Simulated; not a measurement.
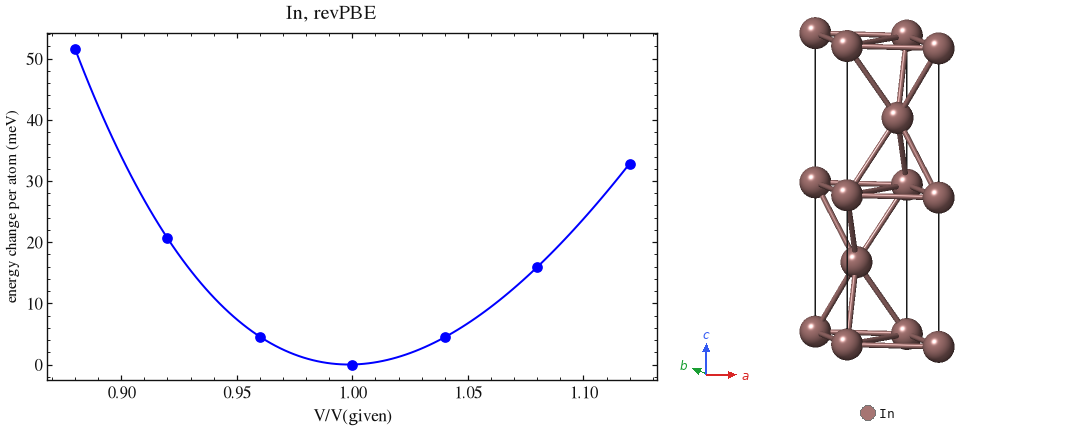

The figure shows the energy change per atom against V/V(given) for In, space group P6_3/mmc (No. 194). The conventional cell is drawn beside the plot.

Starting cell:
```xyz
4
Lattice="3.4326 0.0000 0.0000 -1.7163 2.9727 0.0000 0.0000 0.0000 11.1494" Properties=species:S:1:pos:R:3 pbc="T T T"
In    0.0000    0.0000    0.0000
In    0.0000    0.0000    5.5747
In    0.0000    1.9818    2.7873
In    1.7163    0.9909    8.3620
```

Method: plane-wave DFT, scalar-relativistic PAW made under PBE with cores redone for the functional, no dispersion; the given relaxed cell is scaled uniformly, energy at zero smearing counts from the unscaled cell, pressure at the given Fermi-Dirac smearing is positive in compression. Level: revPBE, no spin polarisation.

- wave cutoff: 420 eV
- smearing width: 0.1 eV
- k mesh: 12×12×4

V(given) is 28.44 Å³/atom.

This calculation gives: equilibrium volume 28.40 Å³/atom and bulk modulus 31.8 GPa.

Now the level changes from revPBE to LDA, each curve being scaled from that level's own relaxed cell. What happens?

The equilibrium volume falls from 28.40 to 24.62 Å³/atom (−13 %) and the bulk modulus rises from 31.8 to 49.9 GPa (+57 %). As usual, the local density approximation binds more tightly than this gradient-corrected functional.

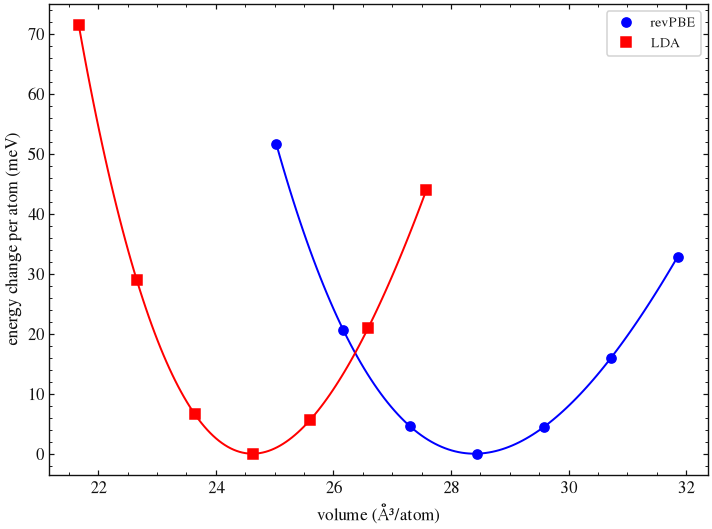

The two results together.

V0 and the bulk modulus come from third-order Birch–Murnaghan fits.

Time and hardware: 14 timed runs behind this (inputs of 4 atoms) took 5.4 to 11 s of wall time each (median 8.6 s), on 2 threads of Arm Neoverse V2 (where recorded). Some hosts were shared with other jobs. The program was a development build.
